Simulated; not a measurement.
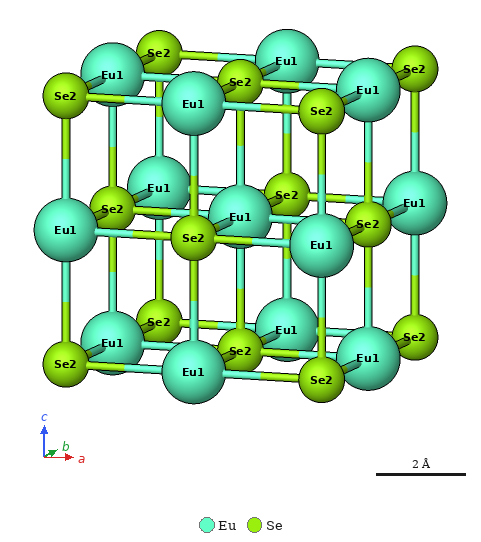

Fig. 1: The input geometry (ball-and-stick view of the cell 4 times as large as that of the calculation, set on its symmetry axes, seen slightly off an axis; atoms are numbered from 1 in the order of the input).

**Geometry relaxation of EuSe (part 1 of 2)**

- system: EuSe (2 atoms in the cell)
- method: DFT PBE, scalar-relativistic, plane waves, PAW, spin-polarised

The structure was built on a prototype by a generator; it need not be a known phase. Figures and captions count atoms from 1; the log counts them from 0 in places.

**Log**
```
Warning: where an SCF of this run starts from atoms to list the orders of its open shells, Eu (site 0, from 0) starts with 6.32 μB on its 4f shell and 0.68 μB on its 5d shell, in the place of the 7.48 μB that the deck gives it: its open shells can hold no more by Hund's first rule. To start from spheres of the given moment, type scf.initial_density.shell_occupations: []
Eu: projections on atomic orbitals take those of the free atom [Kr 4d10] 4f7 5s2 5p6 5d0 6s2, of charge +0.00 (hamiltonian.pseudopotentials.projection_atoms); the dataset's partial waves leave at most 1.0e-3 of an orbital's norm unspanned inside its sphere
Engine: dft, aarch64-unknown-linux-gnu
Pseudopotentials: kind: paw
Pseudopotential: Eu, paw, valence charge 17, recommended cutoff 420 eV (normal), Eu.paw
Pseudopotential: Se, paw, valence charge 16, recommended cutoff 420 eV (normal), Se.paw
Functional definition: PBE
  parameter kappa = 0.804
  parameter beta = 0.06672455060314922
  exchange = pbe_x(kappa = kappa, mu = beta*pi^2/3)
  correlation = pbe_c(beta = beta)
Crystal: 2 atoms, lattice volume = 58.950 Å³
Basis set: ecut = 420 eV, 1139 PW (Γ), exchange–correlation on 60×60×60 points (8 copies of the dense FFT grid, shifted against one another)
Bands: 25, of which v1, the nominal top of the filled ones, is band 17 counted from 1 (16 counted from 0)
Symmetry: 48 space group operations
Space group: Fm-3m (ITA 225), of the structure as read, at distance tolerance 3.9e-5 Å
Magnetic group: BNS 225.116 (UNI 1618), of the structure as read, at distance tolerance 3.9e-5 Å
k-points: 72 of 1728
Non-local potential: Eu, projectors of the file, l = 0: 3, l = 1: 2, l = 2: 2, l = 3: 3
Non-local potential: Se, projectors of the file, l = 0: 2, l = 1: 2, l = 2: 3, l = 3: 1
PAW form: soft (Blöchl's): semilocal exchange-correlation on the pseudo side does not see the compensation charge
PAW one-centre angular grid: Eu, 590 points (default); XC on 64 Gauss nodes
PAW one-centre angular grid: Se, 590 points (default); XC on 64 Gauss nodes
Initial density: superposition of atomic densities (chi_scale 0.1, normalization cell)
Starting moments: Σ|m| = 7.48 μB on 1 of 2 sites
Initial wavefunctions: pseudopotential atomic-orbital guess
Functional: x = pbe(κ = 0.804, μ = 0.2195149727645171), c = pbe(β = 0.06672455060314922)
iter 1 solved again at ethr=2.17e-3 eV; its pass at ethr=3.10e-3 eV (dr2=7.17e-1 eV) is discarded
SCF iter   1: F=—  HF=-14238.564189 eV  |F-HF|=—  |Δ(HF+E_count)|=         —  Δρ=4.04e-2 (↑4.04e-2 ↓2.06e-2)  dr2=7.16e-1  dr2_m=4.08e-1  M=6.856 μB ∫|m|=6.965 μB  β_m=0.30  ethr=2.17e-3  ⟨swp⟩=1.0  Hψ=18295  notcnv=0
Mixer restart at iter 1: flushing history
preconditioner: auto → Kerker (q_TF=auto, 2.477 Å⁻¹)  [metal: Δε(μ)=0.003 eV  Ē_g=11.917 eV  σ=0.100 eV  W_gap=0.02  n_scr=14 (ndim 8)  ℏωp=22.2 eV  f_vac=0.000  D(μ)=4.61/eV (n_scr^D=58)]
spin=Collinear: Kerker preconditioning applied to the charge; magnetization (m = ρ↑ − ρ↓) channel mixes plain (no charge-response kernel on spin).
SCF iter   2: F=—  HF=-14238.861479 eV  |F-HF|=—  |Δ(HF+E_count)|=   2.97e-1  Δρ=2.68e-2 (↑2.68e-2 ↓1.49e-2)  dr2=3.84e-1  dr2_m=1.83e-1  M=6.864 μB ∫|m|=6.976 μB  β_m=0.52  ethr=2.17e-3  ⟨swp⟩=2.5  Hψ=5582  notcnv=0
SCF iter   3: F=—  HF=-14239.354893 eV  |F-HF|=—  |Δ(HF+E_count)|=   4.93e-1  Δρ=1.51e-2 (↑1.51e-2 ↓4.64e-3)  dr2=1.49e-1  dr2_m=3.61e-2  M=6.910 μB ∫|m|=7.041 μB  β_m=0.67  ethr=1.16e-3  ⟨swp⟩=2.5  Hψ=7103  notcnv=0  defer=43
SCF iter   4: F=—  HF=-14239.613767 eV  |F-HF|=—  |Δ(HF+E_count)|=         —  Δρ=5.18e-3 (↑5.18e-3 ↓3.06e-3)  dr2=5.11e-2  dr2_m=1.86e-3  M=6.980 μB ∫|m|=7.117 μB  β_m=0.67  ethr=4.50e-4  ⟨swp⟩=2.9  Hψ=7340  notcnv=0  defer=64
Mixer restart at iter 4: flushing history
SCF iter   5: F=—  HF=-14239.646045 eV  |F-HF|=—  |Δ(HF+E_count)|=   3.23e-2  Δρ=3.16e-3 (↑3.16e-3 ↓1.87e-3)  dr2=2.54e-2  dr2_m=4.29e-4  M=6.989 μB ∫|m|=7.127 μB  β_m=0.84  ethr=1.55e-4  ⟨swp⟩=2.9  Hψ=6363  notcnv=0  defer=70
SCF iter   6: F=—  HF=-14239.656642 eV  |F-HF|=—  |Δ(HF+E_count)|=   1.06e-2  Δρ=8.81e-4 (↑8.63e-4 ↓8.81e-4)  dr2=3.08e-3  dr2_m=3.16e-5  M=6.997 μB ∫|m|=7.135 μB  β_m=0.76  ethr=7.69e-5  ⟨swp⟩=2.5  Hψ=7008  notcnv=0  defer=85
SCF iter   7: F=—  HF=-14239.654348 eV  |F-HF|=—  |Δ(HF+E_count)|=   2.29e-3  Δρ=1.03e-3 (↑1.03e-3 ↓5.51e-4)  dr2=9.18e-4  dr2_m=8.78e-5  M=6.997 μB ∫|m|=7.134 μB  β_m=0.88  ethr=9.33e-6  ⟨swp⟩=2.0  Hψ=7327  notcnv=0  defer=89
SCF iter   8: F=—  HF=-14239.656298 eV  |F-HF|=—  |Δ(HF+E_count)|=   1.95e-3  Δρ=4.11e-4 (↑4.11e-4 ↓2.14e-4)  dr2=2.39e-4  dr2_m=2.40e-5  M=6.996 μB ∫|m|=7.133 μB  β_m=0.77  ethr=2.78e-6  ⟨swp⟩=2.0  Hψ=6104  notcnv=0  defer=91
SCF iter   9: F=—  HF=-14239.656214 eV  |F-HF|=—  |Δ(HF+E_count)|=   8.39e-5  Δρ=2.87e-4 (↑2.87e-4 ↓1.27e-4)  dr2=1.03e-4  dr2_m=9.15e-6  M=6.995 μB ∫|m|=7.132 μB  β_m=0.76  ethr=7.24e-7  ⟨swp⟩=2.0  Hψ=6592  notcnv=0  defer=87
SCF iter  10: F=—  HF=-14239.656261 eV  |F-HF|=—  |Δ(HF+E_count)|=   4.73e-5  Δρ=1.10e-4 (↑1.10e-4 ↓5.32e-5)  dr2=1.37e-5  dr2_m=1.45e-6  M=6.995 μB ∫|m|=7.133 μB  β_m=0.88  ethr=3.12e-7  ⟨swp⟩=2.2  Hψ=4720  notcnv=0  defer=87
SCF iter  11: F=—  HF=-14239.652987 eV  |F-HF|=—  |Δ(HF+E_count)|=   3.27e-3  Δρ=2.98e-5 (↑2.98e-5 ↓1.33e-5)  dr2=6.59e-7  dr2_m=1.16e-7  M=6.995 μB ∫|m|=7.133 μB  β_m=0.94  ethr=4.14e-8  ⟨swp⟩=2.0  Hψ=5272  notcnv=0  defer=87
SCF iter  12: F=—  HF=-14239.652988 eV  |F-HF|=—  |Δ(HF+E_count)|=   9.65e-7  Δρ=2.40e-6 (↑2.40e-6 ↓2.30e-6)  dr2=1.18e-8  dr2_m=1.77e-10  M=6.995 μB ∫|m|=7.133 μB  β_m=0.96  ethr=2.00e-9  ⟨swp⟩=2.0  Hψ=5263  notcnv=0  defer=87
SCF iter  13: F=-14239.652988 eV  HF=-14239.652988 eV  |F-HF|=1.56e-9  |Δ(HF+E_count)|=   2.91e-8  Δρ=2.91e-6 (↑2.91e-6 ↓7.82e-7)  dr2=4.09e-9  dr2_m=1.18e-9  M=6.996 μB ∫|m|=7.133 μB  ethr=3.57e-11  ⟨swp⟩=5.4  Hψ=13111  notcnv=0
SCF 1 converged in 13 iterations: F = -14239.652988 eV  dr2 = 4.09e-9
  greatest PAW one-centre occupation: 1.000 electrons in one spin orbital (limit 2), on the Se atom at site 1 (counted from 0), in its partial waves of l = 2
relax step   1: F+E_penalty+E_count = -14239.65298835 eV  Δ(F+E_penalty+E_count) = +0.000e0 eV  max|allowed force component| = 4.053e-29 eV/Å  Δτ_max = 0.0000 Å  P = -1.368 GPa  Ω = 58.950 Å³  (13 SCF iters, dr2 threshold 1.00e-7 eV, accepted)
Crystal: 2 atoms, lattice volume = 56.675 Å³
Basis set: ecut = 420 eV, 1067 PW (Γ), exchange–correlation on 60×60×60 points (8 copies of the dense FFT grid, shifted against one another)
Initial density: handed on by an earlier stage of this run
Starting moments: Σ|m| = 7.48 μB on 1 of 2 sites; this step starts from the density that it was given
Initial wavefunctions: those handed on with the density
iter 1 solved again at ethr=5.00e-6 eV; its pass at ethr=3.10e-3 eV (dr2=1.65e-3 eV) is discarded
SCF iter   1: F=—  HF=-14239.651499 eV  |F-HF|=—  |Δ(HF+E_count)|=         —  Δρ=5.28e-3 (↑5.28e-3 ↓4.95e-3)  dr2=1.66e-3  dr2_m=1.34e-2  M=6.995 μB ∫|m|=7.139 μB  β_m=0.30  ethr=5.00e-6  ⟨swp⟩=2.0  Hψ=20601  notcnv=0
preconditioner: auto → Kerker (q_TF=auto, 2.493 Å⁻¹)  [metal: Δε(μ)=0.016 eV  Ē_g=11.653 eV  σ=0.100 eV  W_gap=0.09  n_scr=14 (ndim 8)  ℏωp=22.6 eV  f_vac=0.001  D(μ)=0.66/eV (n_scr^D=0)]
spin=Collinear: Kerker preconditioning applied to the charge; magnetization (m = ρ↑ − ρ↓) channel mixes plain (no charge-response kernel on spin).
SCF iter   2: F=—  HF=-14239.655669 eV  |F-HF|=—  |Δ(HF+E_count)|=   4.17e-3  Δρ=3.82e-3 (↑3.82e-3 ↓3.66e-3)  dr2=9.48e-4  dr2_m=7.12e-3  M=6.994 μB ∫|m|=7.136 μB  β_m=0.65  ethr=5.00e-6  ⟨swp⟩=2.0  Hψ=4125  notcnv=0
SCF iter   3: F=—  HF=-14239.661722 eV  |F-HF|=—  |Δ(HF+E_count)|=   6.05e-3  Δρ=5.87e-4 (↑5.87e-4 ↓2.12e-4)  dr2=2.22e-4  dr2_m=3.59e-5  M=6.989 μB ∫|m|=7.127 μB  β_m=0.80  ethr=2.87e-6  ⟨swp⟩=2.0  Hψ=5265  notcnv=0
SCF iter   4: F=—  HF=-14239.662092 eV  |F-HF|=—  |Δ(HF+E_count)|=   3.70e-4  Δρ=1.93e-4 (↑1.93e-4 ↓1.24e-4)  dr2=5.58e-5  dr2_m=2.88e-6  M=6.989 μB ∫|m|=7.127 μB  β_m=0.90  ethr=6.73e-7  ⟨swp⟩=2.0  Hψ=5182  notcnv=0
SCF iter   5: F=—  HF=-14239.662222 eV  |F-HF|=—  |Δ(HF+E_count)|=   1.30e-4  Δρ=3.01e-4 (↑3.01e-4 ↓5.92e-5)  dr2=7.43e-5  dr2_m=8.54e-6  M=6.988 μB ∫|m|=7.125 μB  β_m=0.90  ethr=1.69e-7  ⟨swp⟩=2.5  Hψ=4995  notcnv=0
SCF iter   6: F=—  HF=-14239.662248 eV  |F-HF|=—  |Δ(HF+E_count)|=   2.56e-5  Δρ=5.59e-5 (↑5.59e-5 ↓2.88e-5)  dr2=4.74e-6  dr2_m=2.04e-7  M=6.988 μB ∫|m|=7.125 μB  β_m=0.87  ethr=1.69e-7  ⟨swp⟩=2.0  Hψ=5262  notcnv=0
SCF iter   7: F=—  HF=-14239.662249 eV  |F-HF|=—  |Δ(HF+E_count)|=   8.77e-7  Δρ=2.54e-5 (↑2.54e-5 ↓1.10e-5)  dr2=1.11e-6  dr2_m=4.94e-8  M=6.988 μB ∫|m|=7.125 μB  β_m=0.82  ethr=1.44e-8  ⟨swp⟩=2.0  Hψ=5739  notcnv=0
SCF iter   8: F=—  HF=-14239.662249 eV  |F-HF|=—  |Δ(HF+E_count)|=   6.45e-8  Δρ=8.51e-6 (↑8.51e-6 ↓4.79e-6)  dr2=1.41e-7  dr2_m=5.21e-9  M=6.988 μB ∫|m|=7.125 μB  β_m=0.91  ethr=3.37e-9  ⟨swp⟩=2.0  Hψ=5979  notcnv=0
SCF iter   9: F=-14239.662249 eV  HF=-14239.662249 eV  |F-HF|=5.36e-9  |Δ(HF+E_count)|=   8.03e-8  Δρ=1.84e-6 (↑1.84e-6 ↓1.69e-6)  dr2=5.78e-9  dr2_m=1.82e-10  M=6.988 μB ∫|m|=7.125 μB  ethr=4.27e-10  ⟨swp⟩=2.9  Hψ=12754  notcnv=0
SCF 2 converged in 9 iterations: F = -14239.662249 eV  dr2 = 5.78e-9
relax step   2: F+E_penalty+E_count = -14239.66224859 eV  Δ(F+E_penalty+E_count) = -9.260e-3 eV  max|allowed force component| = 2.028e-29 eV/Å  Δτ_max = 0.0000 Å  P = +0.237 GPa  Ω = 56.675 Å³  energy of the carried Pulay correction = +8.266e-4 eV  (9 SCF iters, dr2 threshold 2.00e-7 eV, accepted)
Crystal: 2 atoms, lattice volume = 57.000 Å³
iter 1 solved again at ethr=1.29e-7 eV; its pass at ethr=3.10e-3 eV (dr2=4.27e-5 eV) is discarded
SCF iter   1: F=—  HF=-14239.662121 eV  |F-HF|=—  |Δ(HF+E_count)|=         —  Δρ=7.58e-4 (↑7.58e-4 ↓7.25e-4)  dr2=3.37e-5  dr2_m=2.82e-4  M=6.988 μB ∫|m|=7.125 μB  β_m=0.65  ethr=1.29e-7  ⟨swp⟩=2.2  Hψ=18672  notcnv=0
preconditioner: auto → Kerker (q_TF=auto, 2.491 Å⁻¹)  [metal: Δε(μ)=0.018 eV  Ē_g=11.653 eV  σ=0.100 eV  W_gap=0.10  n_scr=14 (ndim 8)  ℏωp=22.5 eV  f_vac=0.003  D(μ)=0.81/eV (n_scr^D=0)]
spin=Collinear: Kerker preconditioning applied to the charge; magnetization (m = ρ↑ − ρ↓) channel mixes plain (no charge-response kernel on spin).
SCF iter   2: F=—  HF=-14239.662288 eV  |F-HF|=—  |Δ(HF+E_count)|=   1.67e-4  Δρ=3.14e-4 (↑2.90e-4 ↓3.14e-4)  dr2=6.49e-6  dr2_m=4.62e-5  M=6.988 μB ∫|m|=7.126 μB  β_m=0.65  ethr=1.02e-7  ⟨swp⟩=2.0  Hψ=5236  notcnv=0
SCF iter   3: F=—  HF=-14239.662344 eV  |F-HF|=—  |Δ(HF+E_count)|=   5.67e-5  Δρ=4.77e-5 (↑4.77e-5 ↓3.36e-5)  dr2=2.18e-6  dr2_m=2.70e-7  M=6.989 μB ∫|m|=7.127 μB  β_m=0.82  ethr=1.97e-8  ⟨swp⟩=2.0  Hψ=5299  notcnv=0
SCF iter   4: F=—  HF=-14239.662351 eV  |F-HF|=—  |Δ(HF+E_count)|=   6.83e-6  Δρ=2.34e-5 (↑2.34e-5 ↓1.04e-5)  dr2=8.99e-7  dr2_m=3.15e-8  M=6.989 μB ∫|m|=7.127 μB  β_m=0.91  ethr=6.59e-9  ⟨swp⟩=2.0  Hψ=5954  notcnv=0
SCF iter   5: F=—  HF=-14239.662352 eV  |F-HF|=—  |Δ(HF+E_count)|=   8.12e-7  Δρ=8.36e-6 (↑8.36e-6 ↓5.95e-6)  dr2=1.36e-7  dr2_m=1.86e-9  M=6.989 μB ∫|m|=7.127 μB  β_m=0.92  ethr=2.72e-9  ⟨swp⟩=2.0  Hψ=5984  notcnv=0
SCF iter   6: F=-14239.662352 eV  HF=-14239.662352 eV  |F-HF|=6.67e-8  |Δ(HF+E_count)|=   6.30e-8  Δρ=8.54e-6 (↑8.54e-6 ↓2.38e-6)  dr2=7.43e-8  dr2_m=7.46e-9  M=6.989 μB ∫|m|=7.127 μB  ethr=4.12e-10  ⟨swp⟩=2.8  Hψ=13250  notcnv=0
SCF 3 converged in 6 iterations: F = -14239.662352 eV  dr2 = 7.43e-8
relax step   3: F+E_penalty+E_count = -14239.66235211 eV  Δ(F+E_penalty+E_count) = -1.035e-4 eV  max|allowed force component| = 2.324e-29 eV/Å  Δτ_max = 0.0000 Å  P = -0.012 GPa  Ω = 57.000 Å³  energy of the carried Pulay correction = +7.053e-4 eV  (6 SCF iters, dr2 threshold 1.40e-7 eV, accepted)
Initial wavefunctions: pseudopotential atomic-orbital guess (no wavefunctions were taken with the density)
iter 1 solved again at ethr=5.29e-9 eV; its pass at ethr=3.10e-3 eV (dr2=1.75e-6 eV) is discarded
```

Cost: the PBE cell relaxation behind this (2 atoms in its input) took 17 s on 4 threads of Arm Neoverse V1, with a peak memory of 0.53 GiB. Command: `dft run input.yaml --threads 4 --pin off --max-ram 10240MiB --backend cpu --events-out ev --progress --plain --runs-dir out`. The host was shared with other jobs. The program was a development build.
